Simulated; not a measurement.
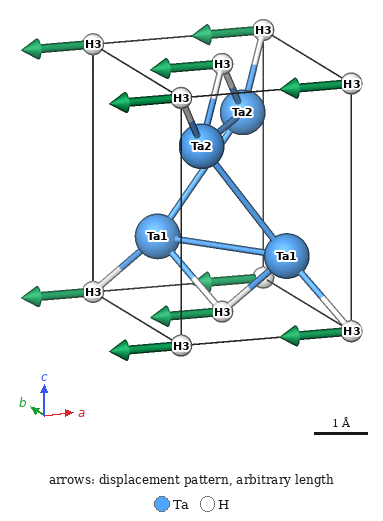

One vibrational mode of a crystal of Ta$_{2}$H (a generated structure) at the zone centre. Displacements are drawn as green arrows; their common scale and sign are arbitrary. The picture is a ball-and-stick view of the conventional cell (2 times the calculation's cell), seen slightly off an axis. Lengths and directions refer to the drawn axes.

Method: DFT PBE, scalar-relativistic, plane waves, PAW. Set-up: plane-wave cutoff 420 eV; k-point mesh 16 × 16 × 10; occupations fermi dirac; smearing width 0.15 eV; no spin polarisation.

The frequencies depend somewhat on the k-mesh and the smearing.

**Give the symmetry, activity and frequency of this mode.**

This is the B₃ mode at 1012 cm⁻¹, optical level 4 of 6, counted from below, infrared- and Raman-active by symmetry. The Ta atoms hardly move; the H sublattice moves as a whole against them, along a; the kinetic energy is shared as H 99 %, Ta 1 %. In this calculation the crystal has no gap, so free carriers would screen its infrared response.

The PBE phonon run behind this needed 2.8 min on one thread of Intel Xeon 6975P-C (Granite Rapids), with a peak memory of 1.7 GiB. Launch command: `dft run input.yaml --threads 1 --pin off --max-ram 2560MiB --backend cpu --events-out ev --progress --plain --runs-dir out`. The host was shared, and the program was a development build.
